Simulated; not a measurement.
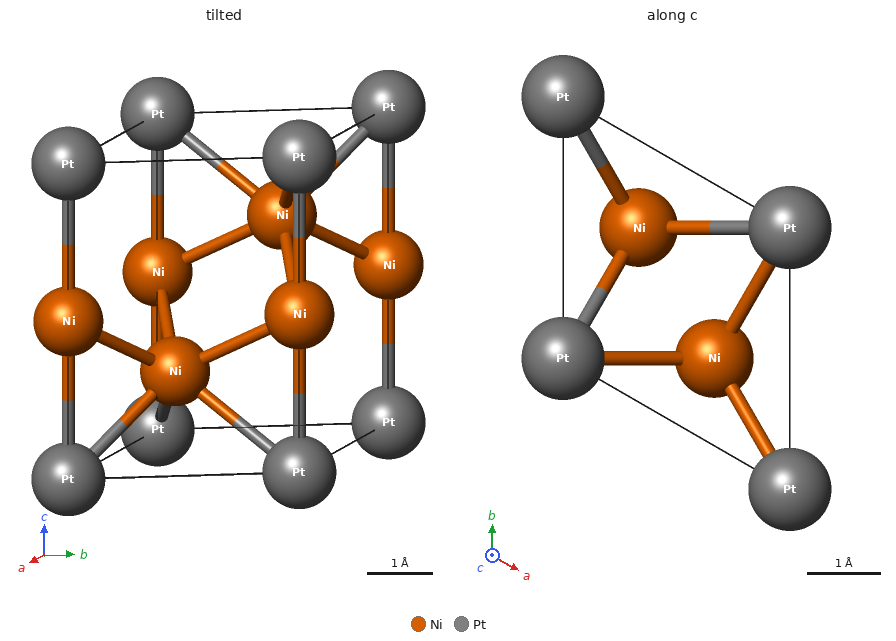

View slightly off an axis and along the c axis, drawn as a ball-and-stick model. The conventional unit cell is drawn as a box. Cell: a = 3.61 Å, b = 3.61 Å, c = 5.03 Å, α = 90.00°, β = 90.00°, γ = 120.00°.

Provenance: a random cell made by a generator, so it need not be a real form of the compound. Earlier steps of the study may have refined or changed the cell and positions. It went into a calculation with the program.

Q: Give a description of the structure.

A: The material is Ni$_{3}$Pt. The structure has P-3m1 (No. 164) symmetry and a primitive hexagonal lattice. It has 4 atoms to the cell (3 Ni, 1 Pt). The neighbours of Pt are eight Ni at about 2.5 Å. Ni takes two kinds of site: 2d with three Ni and three Pt (about 2.4 Å to Ni, 2.5 Å to Pt); 1b with six Ni and two Pt in a distorted cubic arrangement (about 2.4 Å to Ni, 2.5 Å to Pt). The bonds build a three-dimensional framework.

Calculation details: unnamed code, DFT PBE, scalar-relativistic, plane waves, PAW; a kinetic-energy cutoff of 420 eV, a 12×12×10 sampling of the Brillouin zone, Gaussian smearing of 0.1 eV, collinear spins.

Q: Which atoms carry magnetic moments in this run, and how do they order?

A: The state reached is ferromagnetic. Sizes: Ni 0.6 to 0.7 μB and Pt 0.3 μB; net moment 2.2 μB in the run's cell of 4 atoms.

Q: Classify it as metallic or gapped, with the value.

A: No gap: in this calculation bands cross the Fermi level.

Q: What charge does Bader's analysis assign to each element?

A: Ni +0.01 to +0.23 e; Pt -0.46 e.

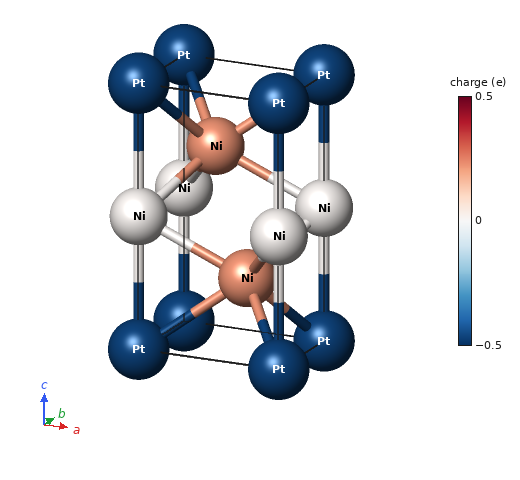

The atoms coloured by those charges. The run's cell of 4 atoms is drawn.

Q: Is this an equilibrium geometry for the method given?

A: Yes. All forces vanish to within 0.01 eV/Å. The pressure is 0.0 GPa, close to zero.

The run behind this (4 atoms in its input, 2 SCF iterations) took 35 s of wall time on 4 threads of Intel Xeon Gold 6455B (Sapphire Rapids), with a peak memory of 0.91 GiB. Command: `dft run input.yaml --threads 4 --pin off --max-ram 8192MiB --backend cpu --events-out ev --progress --plain --runs-dir out`. The host was shared, so the time is rough. The program was a development build.
